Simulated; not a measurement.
# Co: 5 runs along one coordinate

System: Co (2 atoms in the cell).
Method: DFT, BLYP, plane waves (420 eV) with PAW, scalar-relativistic, spin-polarised.

The 5 runs differ only in the geometry, by an even scaling of the cell at fixed fractional positions.

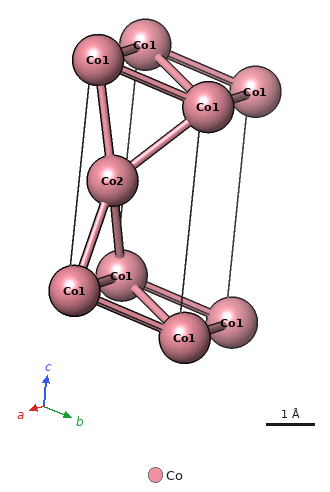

Figure 1. The structure of run 3 (ball-and-stick view of the cell of the calculation, seen slightly off an axis; atoms are numbered from 1 in the order of the input).

**Input of run 3**
```yaml
crystal:
  lattice:
    - [-1.7245215725, 1.4174039528, 1.2640687315]
    - [1.4174039528, -1.7245215725, 1.2640687315]
    - [3.195225965, 3.195225965, -1.8265552144]
  atoms:
    - { symbol: Co, position: [0.9582722527, 0.0417277473, 0.0], spin: 1.692 }
    - { symbol: Co, position: [0.7917277473, 0.2082722527, 0.5], spin: 1.692 }
hamiltonian:
  xc: blyp
  pseudopotentials:
    kind: paw
    paw:
      Co: "pseudopotentials/Co.paw"
basis:
  ecutwfc: 420
  fft_grid_basis: typed
kpoints:
  mp_grid: { grid: [18, 18, 9], shift: [0, 0, 0] }
magnetization:
  spin_polarized: true
scf:
  occupations: { method: fermi_dirac, width: 0.05 }
  lower_state_search: "off"
output:
  stress: true
```

Run 4 differs from it as follows:
```diff
-    - [-1.7245215725, 1.4174039528, 1.2640687315]
-    - [1.4174039528, -1.7245215725, 1.2640687315]
-    - [3.195225965, 3.195225965, -1.8265552144]
+    - [-1.7463532771, 1.4353476799, 1.2800713003]
+    - [1.4353476799, -1.7463532771, 1.2800713003]
+    - [3.2356761574, 3.2356761574, -1.8496786212]
```

**Results, with one run withheld**

```csv
run,volume per atom (Å³),"free energy per atom, from the lowest run given (meV)",pressure (GPa)
1,10.446,38.00,19.02
2,10.901,0.00,8.21
3,11.809,0.45,−7.10
4,12.263,?,?
5,12.717,68.27,−16.05
```

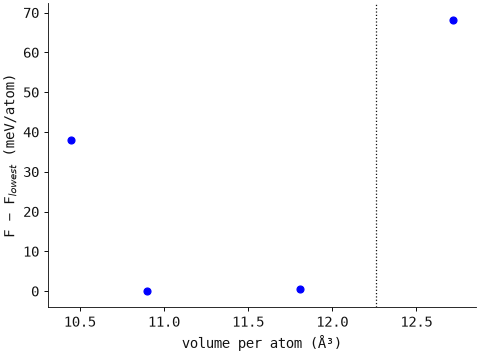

Figure 2. Free energy per atom of the runs given; the dotted line marks run 4.

What should run 4 give?

A quadratic polynomial in V^(−2/3) (the Birch–Murnaghan form), fitted to the 4 runs given, misses them by at most 0.80 meV per atom. With x = V^(−2/3) − 0.19726 Å⁻², it reads F = −9.9866 − 557.16 x + 3.7653e+05 x² (meV per atom). At run 4 it gives 27.10 meV per atom, and the run itself gives 28.09. The slope of the fit gives a pressure −dF/dV of −12.28 GPa there, and the run prints −12.15 GPa. The two needn't agree exactly: the fit is approximate, and the printed stress carries an error of its own. The fit has its minimum at 11.350 Å³ per atom, where V d²F/dV² gives 185 GPa. Cell shape and fractional positions are held, so this is the stiffness under even scaling; the relaxed bulk modulus wasn't computed.

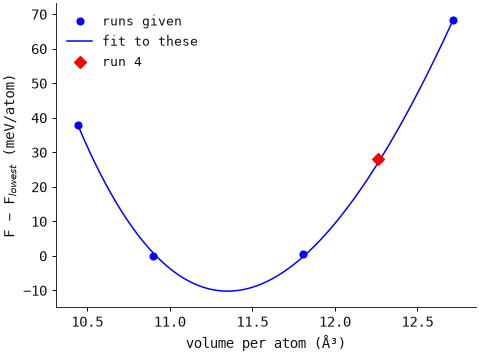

Figure 3. The fit and the withheld run.

**Output, shortened to warnings, some set-up lines, iterations and results (run 4)**
```
Warning: 4 symmetry operations that the atoms keep within the bar at which the run's group was sought (crystal.symmetry.tolerance 1.0e-5, or twice it) were not taken beside the 4 unitary ones that the detection took (of a slab, those that keep its plane). If the more symmetric cell is meant, write the vectors of crystal.lattice to more decimals, or, with the positions in fractional coordinates, …
Basis set: ecut = 420 eV, 465 PW (Γ), exchange–correlation on 36×36×72 points (8 copies of the dense FFT grid, shifted against one another)
Symmetry: 4 space group operations
k-points: 775 of 2916
Initial density: superposition of atomic densities (chi_scale 0.1, normalization cell)
[...]
SCF iter   1: F=—  HF=-10268.312973 eV  |F-HF|=—  |Δ(HF+E_count)|=         —  Δρ=4.08e-2 (↑4.08e-2 ↓3.17e-2)  dr2=6.19e-2  dr2_m=2.84e-1  M=3.202 μB ∫|m|=3.312 μB  β_m=1.00  …
SCF iter   2: F=—  HF=-10268.302493 eV  |F-HF|=—  |Δ(HF+E_count)|=   1.05e-2  Δρ=1.29e-2 (↑8.67e-3 ↓1.29e-2)  dr2=1.35e-2  dr2_m=1.95e-2  M=3.203 μB ∫|m|=3.453 μB  β_m=1.00  …
SCF iter   3: F=—  HF=-10268.344824 eV  |F-HF|=—  |Δ(HF+E_count)|=   4.23e-2  Δρ=5.94e-3 (↑4.02e-3 ↓5.94e-3)  dr2=5.83e-3  dr2_m=2.50e-3  M=3.216 μB ∫|m|=3.506 μB  β_m=1.00  …
SCF iter   4: F=—  HF=-10268.385878 eV  |F-HF|=—  |Δ(HF+E_count)|=   4.11e-2  Δρ=2.59e-3 (↑2.59e-3 ↓1.36e-3)  dr2=2.58e-4  dr2_m=8.53e-4  M=3.230 μB ∫|m|=3.538 μB  β_m=1.00  …
SCF iter   5: F=—  HF=-10268.414085 eV  |F-HF|=—  |Δ(HF+E_count)|=   2.82e-2  Δρ=1.90e-3 (↑1.90e-3 ↓1.20e-3)  dr2=7.30e-5  dr2_m=5.25e-4  M=3.243 μB ∫|m|=3.561 μB  β_m=1.00  …
SCF iter   6: F=—  HF=-10268.429964 eV  |F-HF|=—  |Δ(HF+E_count)|=   1.59e-2  Δρ=1.25e-3 (↑1.25e-3 ↓1.19e-3)  dr2=3.64e-6  dr2_m=3.32e-4  M=3.255 μB ∫|m|=3.579 μB  β_m=1.00  …
SCF iter   7: F=—  HF=-10268.439078 eV  |F-HF|=—  |Δ(HF+E_count)|=   9.11e-3  Δρ=1.06e-3 (↑9.96e-4 ↓1.06e-3)  dr2=4.88e-6  dr2_m=2.35e-4  M=3.265 μB ∫|m|=3.594 μB  β_m=0.30  …
SCF iter   8: F=—  HF=-10268.445067 eV  |F-HF|=—  |Δ(HF+E_count)|=   5.99e-3  Δρ=1.47e-3 (↑1.46e-3 ↓1.47e-3)  dr2=3.62e-6  dr2_m=4.79e-4  M=3.273 μB ∫|m|=3.605 μB  β_m=0.63  …
SCF iter   9: F=—  HF=-10268.451638 eV  |F-HF|=—  |Δ(HF+E_count)|=   6.57e-3  Δρ=1.87e-3 (↑1.28e-3 ↓1.87e-3)  dr2=5.53e-5  dr2_m=5.57e-4  M=3.304 μB ∫|m|=3.646 μB  β_m=0.82  …
SCF iter  10: F=—  HF=-10268.452237 eV  |F-HF|=—  |Δ(HF+E_count)|=   5.98e-4  Δρ=2.32e-3 (↑1.97e-3 ↓2.32e-3)  dr2=2.46e-3  dr2_m=1.00e-5  M=3.309 μB ∫|m|=3.655 μB  β_m=0.53  …
SCF iter  11: F=—  HF=-10268.451732 eV  |F-HF|=—  |Δ(HF+E_count)|=   5.05e-4  Δρ=8.39e-5 (↑7.56e-5 ↓8.39e-5)  dr2=3.72e-8  dr2_m=1.40e-6  M=3.312 μB ∫|m|=3.658 μB  β_m=0.67  …
SCF iter  12: F=—  HF=-10268.451734 eV  |F-HF|=—  |Δ(HF+E_count)|=   1.57e-6  Δρ=3.37e-5 (↑3.19e-5 ↓3.37e-5)  dr2=1.51e-7  dr2_m=1.83e-7  M=3.311 μB ∫|m|=3.658 μB  β_m=0.83  …
SCF iter  13: F=-10268.451734 eV  HF=-10268.451734 eV  |F-HF|=3.82e-9  |Δ(HF+E_count)|=   1.20e-7  Δρ=3.48e-6 (↑2.81e-6 ↓3.48e-6)  dr2=4.16e-9  dr2_m=3.21e-10  M=3.311 μB …
SCF 1 converged in 13 iterations: F = -10268.451734 eV  dr2 = 4.16e-9
SCF converged after 13 iterations
Magnetization: 3.3113 μB (18.6556 up, 15.3444 down)
Absolute magnetization: 3.6584 μB (∫|ρ↑−ρ↓|, with the PAW one-centre terms)
Spin contamination: 0.0643 ħ² per cell (⟨S²⟩ above its minimum at these occupations)
Per-site moments (μB) at R_I (Å): [(1.7342100842643788, 1.0638515066511824), (1.7342100842643788, 1.0638515066511824)]
Free energy (F): -10268.451734 eV
Harris-Foulkes:  -10268.451734 eV  (|F-HF|=3.82e-9)
Internal energy: -10268.433325 eV  (E = F + TS)
E sigma→0 (E₀):  -10268.442529 eV
Entropy (-TS):   -0.018408 eV (-9.204 meV/atom)
Fermi energy:    16.541865 eV
--- Per-component energies (eV) ---
  E_band       = -552.989799
  E_kinetic    = 902.327632
  E_local      = -6020.788874  (includes V_loc(G=0)·N_el)
  E_nonlocal   = 908.641978
  E_hartree    = 2518.551985
  E_xc         = -312.578742
  E_vxc        = -401.845761  (∫ρ·V_xc dr)
  E_paw        = -3052.703327  (= ΣΔE_a)
  E_vpaw       = -978.435188  (= ΣTr[D̂ρ^β])
  E_aug_tail   = 0.000125  (compensation charges beyond the density's cutoff)
  E_ewald      = -5211.898282
  E_core_change = 0.014181  (= ΣΔE_core)
  E_smearing   = -0.018408  (= −TS)
  E_closure    = 0.000000  (closes the sum)
  Σ components = -10268.451734   (vs F -10268.451734, Δ=0.00e0)
--- Stress (GPa, compression-positive) ---
      -12.167537      -0.079025      -0.014903
       -0.079025     -12.167537      -0.014903
       -0.014903      -0.014903     -12.117913
  P = ⅓ Tr σ = -12.1510 GPa (-121.510 kbar)
```

The program warns: near-symmetries of the structure were not used.

Cost: 5 timed runs behind this (BLYP equation of state; inputs of 2 atoms) took 28 to 36 s of wall time each (median 34 s), on 2 threads (processor not recorded). The program was a development build.
